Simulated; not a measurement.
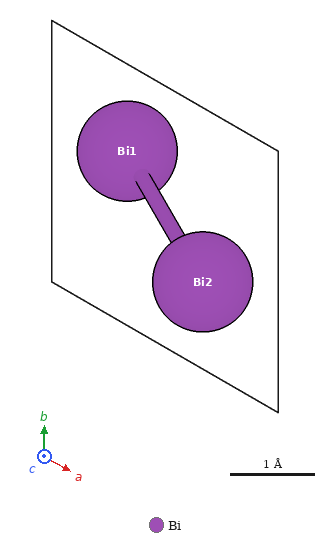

*The structure as given in the input (ball-and-stick view of the cell of the calculation, along the c axis; atoms are numbered from 1 in the order of the input). An atom can appear more than once, as a periodic image.*

## Geometry relaxation, with input and output: Bi

System: Bi (P6₃/mmc, 2 atoms in the cell).
Method: DFT, PBE, PAW with the program's default frozen-core files, scalar-relativistic, no spin polarisation.

Its volume is 0.68 times that of the source entry. It belongs to a series of runs on one base structure; here: shape and atoms relaxed at 0.68 of the volume. Figures and captions count atoms from 1; the log counts them from 0 in places.

**The program's output**
```
Engine: dft, aarch64-unknown-linux-gnu
Pseudopotentials: kind: paw
Pseudopotential: Bi, paw, valence charge 15, recommended cutoff 420 eV (normal), Bi.paw
Functional definition: PBE
  parameter kappa = 0.804
  parameter beta = 0.06672455060314922
  exchange = pbe_x(kappa = kappa, mu = beta*pi^2/3)
  correlation = pbe_c(beta = beta)
Crystal: 2 atoms, lattice volume = 43.116 Å³
Basis set: ecut = 420 eV, 833 PW (Γ), exchange–correlation on 48×48×72 points (8 copies of the dense FFT grid, shifted against one another)
Bands: 19, of which v1, the nominal top of the filled ones, is band 15 counted from 1 (14 counted from 0)
Symmetry: 24 space group operations
Space group: P63/mmc (ITA 194), of the structure as read, at distance tolerance 3.5e-5 Å
k-points: 120 of 1568
Non-local potential: Bi, projectors of the file, l = 0: 2, l = 1: 2, l = 2: 2, l = 3: 2
PAW form: soft (Blöchl's): semilocal exchange-correlation on the pseudo side does not see the compensation charge
PAW one-centre angular grid: Bi, 590 points (default); XC on 64 Gauss nodes
Initial density: superposition of atomic densities (neutral atoms: chi_scale 0, normalization atom), corrected by the library's trained network
Initial wavefunctions: pseudopotential atomic-orbital guess
Functional: x = pbe(κ = 0.804, μ = 0.2195149727645171), c = pbe(β = 0.06672455060314922)
SCF iter   1: F=—  HF=-24790.666492 eV  |F-HF|=—  |Δ(HF+E_count)|=         —  Δρ=2.22e-3  dr2=1.21e-3  ethr=1.77e-3  ⟨swp⟩=5.6  Hψ=10386  notcnv=0
preconditioner: auto → Kerker (q_TF=auto, 2.568 Å⁻¹)  [metal: Δε(μ)=0.011 eV  Ē_g=21.897 eV  σ=0.050 eV  W_gap=0.06  n_scr=10 (ndim 8)  ℏωp=31.0 eV  f_vac=0.000  D(μ)=1.36/eV (n_scr^D=8)]
SCF iter   2: F=—  HF=-24790.666176 eV  |F-HF|=—  |Δ(HF+E_count)|=   3.16e-4  Δρ=1.47e-3  dr2=6.02e-4  ethr=4.04e-6  ⟨swp⟩=2.4  Hψ=5092  notcnv=0  defer=1
SCF iter   3: F=—  HF=-24790.666430 eV  |F-HF|=—  |Δ(HF+E_count)|=   2.54e-4  Δρ=3.56e-4  dr2=3.31e-5  ethr=2.01e-6  ⟨swp⟩=3.0  Hψ=4030  notcnv=0  defer=1
SCF iter   4: F=—  HF=-24790.666406 eV  |F-HF|=—  |Δ(HF+E_count)|=   2.43e-5  Δρ=1.81e-4  dr2=7.50e-6  ethr=1.10e-7  ⟨swp⟩=2.6  Hψ=3681  notcnv=0  defer=1
SCF iter   5: F=—  HF=-24790.666407 eV  |F-HF|=—  |Δ(HF+E_count)|=   1.19e-6  Δρ=2.97e-5  dr2=2.31e-7  ethr=2.50e-8  ⟨swp⟩=2.0  Hψ=4018  notcnv=0  defer=1
SCF iter   6: F=-24790.666407 eV  HF=-24790.666407 eV  |F-HF|=4.05e-9  |Δ(HF+E_count)|=   3.09e-8  Δρ=7.47e-6  dr2=1.47e-8  ethr=3.33e-10  ⟨swp⟩=5.0  Hψ=7677  notcnv=0
SCF 1 converged in 6 iterations: F = -24790.666407 eV  dr2 = 1.47e-8
  greatest PAW one-centre occupation: 0.988 electrons in one spin orbital (limit 2), on the Bi atom at site 1 (counted from 0), in its partial waves of l = 2
relax step   1: F+E_penalty+E_count = -24790.66640675 eV  Δ(F+E_penalty+E_count) = +0.000e0 eV  max|allowed force component| = 5.089e-17 eV/Å  Δτ_max = 0.0000 Å  P = +49.016 GPa  Ω = 43.116 Å³  fix = [volume]  reactions: volume +49.016 GPa  (6 SCF iters, dr2 threshold 1.00e-7 eV, accepted)
Basis set: ecut = 420 eV, 845 PW (Γ), exchange–correlation on 48×48×72 points (8 copies of the dense FFT grid, shifted against one another)
Initial density: handed on by an earlier stage of this run
Initial wavefunctions: those handed on with the density
iter 1 solved again at ethr=7.06e-7 eV; its pass at ethr=3.10e-3 eV (dr2=2.12e-4 eV) is discarded
SCF iter   1: F=—  HF=-24790.666386 eV  |F-HF|=—  |Δ(HF+E_count)|=         —  Δρ=7.26e-4  dr2=2.48e-4  ethr=7.06e-7  ⟨swp⟩=3.4  Hψ=16213  notcnv=0
preconditioner: auto → Kerker (q_TF=auto, 2.568 Å⁻¹)  [metal: Δε(μ)=0.039 eV  Ē_g=21.900 eV  σ=0.050 eV  W_gap=0.19  n_scr=10 (ndim 8)  ℏωp=31.0 eV  f_vac=0.000  D(μ)=1.03/eV (n_scr^D=2)]
SCF iter   2: F=—  HF=-24790.666354 eV  |F-HF|=—  |Δ(HF+E_count)|=   3.21e-5  Δρ=4.79e-4  dr2=1.10e-4  ethr=7.06e-7  ⟨swp⟩=1.0  Hψ=2285  notcnv=0
SCF iter   3: F=—  HF=-24790.666336 eV  |F-HF|=—  |Δ(HF+E_count)|=   1.79e-5  Δρ=3.99e-5  dr2=6.14e-7  ethr=3.67e-7  ⟨swp⟩=2.0  Hψ=2726  notcnv=0
SCF iter   4: F=-24790.666336 eV  HF=-24790.666336 eV  |F-HF|=1.78e-8  |Δ(HF+E_count)|=   1.27e-7  Δρ=1.15e-5  dr2=2.60e-8  ethr=6.67e-10  ⟨swp⟩=5.0  Hψ=8619  notcnv=0
SCF 2 converged in 4 iterations: F = -24790.666336 eV  dr2 = 2.60e-8
relax step   2: F+E_penalty+E_count = -24790.66633595 eV  Δ(F+E_penalty+E_count) = +7.080e-5 eV  max|allowed force component| = 1.018e-16 eV/Å  Δτ_max = 0.0000 Å  P = +49.028 GPa  Ω = 43.116 Å³  energy of the carried Pulay correction = -4.788e-6 eV  fix = [volume]  (4 SCF iters, dr2 threshold 2.00e-7 eV, rejected (line search))
iter 1 solved again at ethr=4.47e-7 eV; its pass at ethr=3.10e-3 eV (dr2=1.34e-4 eV) is discarded
SCF iter   1: F=—  HF=-24790.670400 eV  |F-HF|=—  |Δ(HF+E_count)|=         —  Δρ=3.68e-4  dr2=6.37e-5  ethr=4.47e-7  ⟨swp⟩=2.8  Hψ=14639  notcnv=0
preconditioner: auto → Kerker (q_TF=auto, 2.568 Å⁻¹)  [metal: Δε(μ)=0.018 eV  Ē_g=21.902 eV  σ=0.050 eV  W_gap=0.09  n_scr=10 (ndim 8)  ℏωp=31.0 eV  f_vac=0.000  D(μ)=1.28/eV (n_scr^D=2)]
SCF iter   2: F=—  HF=-24790.670381 eV  |F-HF|=—  |Δ(HF+E_count)|=   1.94e-5  Δρ=2.44e-4  dr2=2.87e-5  ethr=2.12e-7  ⟨swp⟩=1.1  Hψ=2287  notcnv=0
SCF iter   3: F=—  HF=-24790.670377 eV  |F-HF|=—  |Δ(HF+E_count)|=   3.90e-6  Δρ=1.95e-5  dr2=1.00e-7  ethr=9.55e-8  ⟨swp⟩=2.0  Hψ=2780  notcnv=0
SCF iter   4: F=—  HF=-24790.670373 eV  |F-HF|=—  |Δ(HF+E_count)|=   3.89e-6  Δρ=5.21e-6  dr2=5.19e-9  ethr=3.34e-10  ⟨swp⟩=2.0  Hψ=4080  notcnv=0
SCF iter   5: F=-24790.670373 eV  HF=-24790.670373 eV  |F-HF|=1.06e-10  |Δ(HF+E_count)|=   3.50e-9  Δρ=1.03e-6  dr2=2.50e-10  ethr=1.41e-12  ⟨swp⟩=5.0  Hψ=8730  notcnv=0
SCF 3 converged in 5 iterations: F = -24790.670373 eV  dr2 = 2.50e-10
relax step   3: F+E_penalty+E_count = -24790.67037289 eV  Δ(F+E_penalty+E_count) = -3.966e-3 eV  max|allowed force component| = 6.014e-17 eV/Å  Δτ_max = 0.0000 Å  P = +48.989 GPa  Ω = 43.116 Å³  energy of the carried Pulay correction = -2.302e-6 eV  fix = [volume]  reactions: volume +48.989 GPa  (5 SCF iters, accepted)
Initial wavefunctions: pseudopotential atomic-orbital guess (no wavefunctions were taken with the density)
iter 1 solved again at ethr=5.52e-8 eV; its pass at ethr=3.10e-3 eV (dr2=1.66e-5 eV) is discarded
SCF iter   1: F=—  HF=-24790.670382 eV  |F-HF|=—  |Δ(HF+E_count)|=         —  Δρ=7.86e-5  dr2=6.63e-8  ethr=5.52e-8  ⟨swp⟩=4.0  Hψ=17544  notcnv=0
preconditioner: auto → Kerker (q_TF=auto, 2.568 Å⁻¹)  [metal: Δε(μ)=0.019 eV  Ē_g=21.902 eV  σ=0.050 eV  W_gap=0.09  n_scr=10 (ndim 8)  ℏωp=31.0 eV  f_vac=0.000  D(μ)=1.28/eV (n_scr^D=8)]
SCF iter   2: F=—  HF=-24790.670381 eV  |F-HF|=—  |Δ(HF+E_count)|=   1.40e-6  Δρ=4.00e-5  dr2=1.78e-8  ethr=2.21e-10  ⟨swp⟩=3.0  Hψ=4274  notcnv=0
SCF iter   3: F=-24790.670383 eV  HF=-24790.670383 eV  |F-HF|=1.31e-10  |Δ(HF+E_count)|=   2.41e-6  Δρ=4.65e-7  dr2=2.23e-11  ethr=1.41e-12  ⟨swp⟩=4.0  Hψ=10279  notcnv=0
SCF 4 converged in 3 iterations: F = -24790.670383 eV  dr2 = 2.23e-11
relax step   4: F+E_penalty+E_count = -24790.67038342 eV  Δ(F+E_penalty+E_count) = -1.053e-5 eV  max|allowed force component| = 9.483e-17 eV/Å  Δτ_max = 0.0000 Å  P = +48.990 GPa  Ω = 43.116 Å³  fix = [volume]  reactions: volume +48.990 GPa  stress off target by 1.23e-1 GPa on what of the cell is left free  SCF on the basis re-selected at this cell (its energy is not comparable with the rows above)  (3 SCF iters)
```

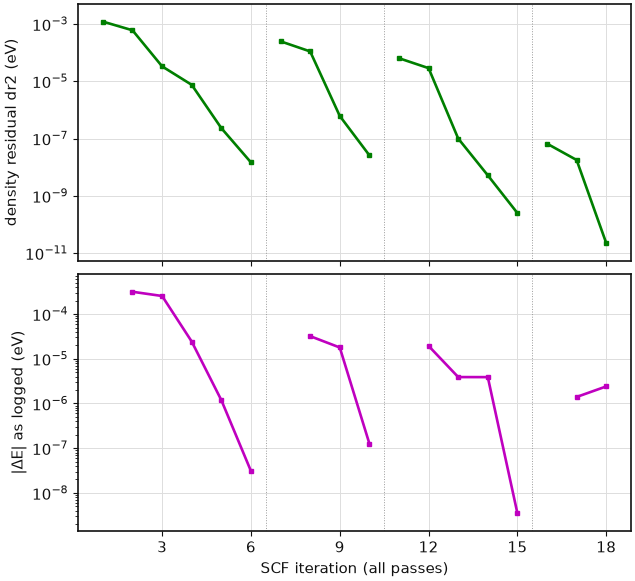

*Convergence of the self-consistent field: density residual dr2 and size of the energy change against the SCF iteration. The dotted lines part the SCF passes of the relaxation: geometry steps, rejected trials and re-solves on a re-selected basis.*

The passes take 6, 4, 5 and 3 iterations.

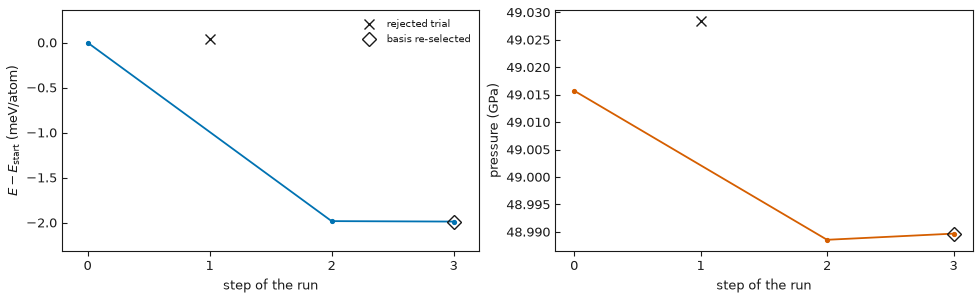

*Progress of the relaxation, step by step (the first geometry is step 0 here and step 1 in the log).*

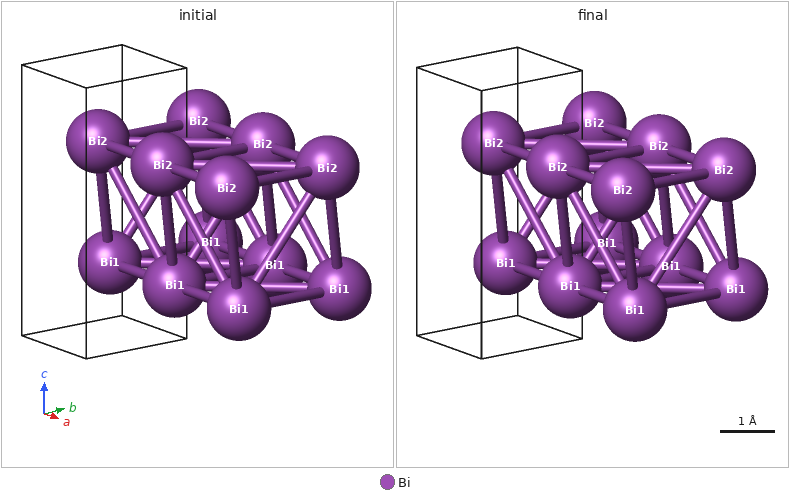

*Before (left) and after (right) the relaxation, at one scale (ball-and-stick view of the cell of the calculation, repeated 3 × 2 × 1, seen slightly off an axis).*

Over 2 geometry steps the energy falls by 2.0 meV per atom. All forces vanish by symmetry, so only the cell relaxes. Pressure: 49.02 GPa at the start and 48.99 GPa at the end. The line search rejected the trial step at point 1 (counted from 0) and went back. The atoms keep their places relative to the cell (all moves are under 0.005 Å). The drawn cell changes at constant volume: a = b 3.114 → 3.129 Å (+0.5 %), c 5.134 → 5.085 Å (−1.0 %). Among the contacts that change: Bi1–Bi2 3.134 → 3.119 Å, Bi1–Bi1 3.114 → 3.129 Å. The space group stays P6_3/mmc (No. 194). A last SCF at the same geometry on a re-selected plane-wave basis shifts the energy by next to nothing (0.0 meV per atom). (Atoms are counted from 1 in the order of the input.)

```
basis re-selected at this cell: Δ(F+E_penalty+E_count) = -1.053e-5 eV, ΔP = +0.001 GPa vs the last step (what re-selecting the basis moved, of the pressure what is left beyond the Pulay correction that the steps carried, after the strain that the cell walked since its last selection, with what the two solves' SCF thresholds leave and, on support functions, any second-order correction that the steps lacked; it is no measure of the basis error at this ecutwfc). This SCF's stress stands 1.23e-1 GPa from its target on what of the cell is left free (relax.cell.stress_tol is 2.30e-1 GPa) and its largest allowed force component is 9.48e-17 eV/Å (relax.f_tol is 5.00e-3 eV/Å): within both
SCF converged after 3 iterations
Free energy (F): -24790.670383 eV
Harris-Foulkes:  -24790.670383 eV  (|F-HF|=1.31e-10)
Internal energy: -24790.660069 eV  (E = F + TS)
E sigma→0 (E₀):  -24790.665226 eV
Entropy (-TS):   -0.010315 eV (-5.157 meV/atom)
Fermi energy:    19.053521 eV
--- Per-component energies (eV) ---
  E_band       = 31.339808
  E_kinetic    = 620.693485
  E_local      = -2227.549919  (includes V_loc(G=0)·N_el)
  E_nonlocal   = 1121.354262
  E_hartree    = 693.060166
  E_xc         = -310.405900
  E_vxc        = -299.041097  (∫ρ·V_xc dr)
  E_paw        = -21325.654759  (= ΣΔE_a)
  E_vpaw       = -570.236366  (= ΣTr[D̂ρ^β])
  E_aug_tail   = -0.000880  (compensation charges beyond the density's cutoff)
  E_ewald      = -3362.156524
  E_smearing   = -0.010315  (= −TS)
  E_closure    = 0.000000  (closes the sum)
  Σ components = -24790.670383   (vs F -24790.670383, Δ=0.00e0)
--- Forces (eV/Å), atoms counted from 1 ---
  atom   1  Bi    -0.00000000    -0.00000000     0.00000000
  atom   2  Bi     0.00000000     0.00000000     0.00000000
  max |Σ_I F_I| component: 2.31e-17 eV/Å
--- Stress (GPa, compression-positive) ---
       49.051328       0.000000       0.000000
       -0.000000      49.051328      -0.000000
        0.000000      -0.000000      48.866372
  P = ⅓ Tr σ = 48.9897 GPa (489.897 kbar)
--- Relaxed structure (3 steps of the walk, 2 accepted, 1 SCFs on fresh bases) ---
  F+E_penalty+E_count = -24790.67038342 eV   max|allowed force component| = 9.483e-17 eV/Å   (the final SCF, on the basis selected at the relaxed cell)
  cell:  # Å, volume = 43.1160 Å³
    - [3.1291587368930656, -2.900730379075172e-11, 4.560976955890145e-34]
    - [-1.5645793684214115, 2.709930958637925, 1.3519199162182526e-33]
    - [7.519366721536945e-34, 3.007746688614778e-33, 5.084556965238359]
  atoms:
    - { symbol: Bi, position: [0.3333333333333332, 0.6666666666666665, 0.24999999999999994] }
    - { symbol: Bi, position: [0.6666666666666665, 0.3333333333333333, 0.7499999999999999] }
```

**Trajectory as extended XYZ (Å, eV, eV/Å), 4 frames, from step=1 to step=4**
```
2
Lattice="3.1141 0.0000 0.0000 -1.5570 2.6969 0.0000 0.0000 0.0000 5.1340" Properties=species:S:1:pos:R:3:forces:R:3 step=1 energy=-24790.66641 pressure_GPa=49.02
Bi    0.0000    1.7979    1.2835    0.0000   0.0000   0.0000
Bi    1.5570    0.8990    3.8505    0.0000   0.0000   0.0000
2
Lattice="3.1457 0.0000 0.0000 -1.5729 2.7243 0.0000 0.0000 0.0000 5.0312" Properties=species:S:1:pos:R:3:forces:R:3 step=2 energy=-24790.66634 pressure_GPa=49.03 accepted=F
Bi    0.0000    1.8162    1.2578    0.0000   0.0000   0.0000
Bi    1.5729    0.9081    3.7734    0.0000   0.0000   0.0000
2
Lattice="3.1292 0.0000 0.0000 -1.5646 2.7099 0.0000 0.0000 0.0000 5.0846" Properties=species:S:1:pos:R:3:forces:R:3 step=3 energy=-24790.67037 pressure_GPa=48.99
Bi    0.0000    1.8066    1.2711    0.0000   0.0000   0.0000
Bi    1.5646    0.9033    3.8134    0.0000   0.0000   0.0000
2
Lattice="3.1292 0.0000 0.0000 -1.5646 2.7099 0.0000 0.0000 0.0000 5.0846" Properties=species:S:1:pos:R:3:forces:R:3 step=4 energy=-24790.67038 pressure_GPa=48.99
Bi    0.0000    1.8066    1.2711    0.0000   0.0000   0.0000
Bi    1.5646    0.9033    3.8134    0.0000   0.0000   0.0000
```

The run was set up as follows.

**Input**
```yaml
crystal:
  lattice:
    - [3.1140695381, 0.0, 0.0]
    - [-1.557034769, 2.6968633292, 0.0]
    - [0.0, 0.0, 5.1339507038]
  atoms:
    - { symbol: Bi, position: [0.3333333333, 0.6666666667, 0.25] }
    - { symbol: Bi, position: [0.6666666667, 0.3333333333, 0.75] }
kpoints:
  mp_grid: { grid: [14, 14, 8] }
scf:
  occupations: { method: fermi_dirac, width: 0.05 }
hamiltonian:
  xc: pbe
  pseudopotentials: { kind: paw }
output:
  forces: true
  stress: true
relax:
  f_tol: 0.005
  max_steps: 30
  cell: { stress_tol: 0.23, fix: [volume] }
```

Launched with:
```bash
dft run input.yaml --threads 1 --pin off --max-ram 2048MiB --backend cpu --events-out ev --progress --plain --runs-dir out
```

**Key numbers**

| quantity | value |
| --- | --- |
| outcome | converged |
| space group (tolerance 0.01 Å) | P6₃/mmc (194) |
| electrons treated | 30 |
| free energy | −24790.6704 eV |
| Fermi energy | 19.054 eV |
| pressure | 48.99 GPa |
| final volume | 43.12 Å³ |
| largest force (length of the vector) at the end | under 0.001 eV/Å |
| final cell | a = 3.129 Å, b = 3.129 Å, c = 5.085 Å, α = 90.00°, β = 90.00°, γ = 120.00° |
| hardware | 1 thread of Arm Neoverse V1, 112 GiB of memory available, shared host |
| wall time | 16 s |
| peak memory | 0.37 GiB |

Spin–orbit coupling is left out, which matters for Bi. The cell is under a pressure of 49 GPa at this level, so it is not at its volume of zero pressure.
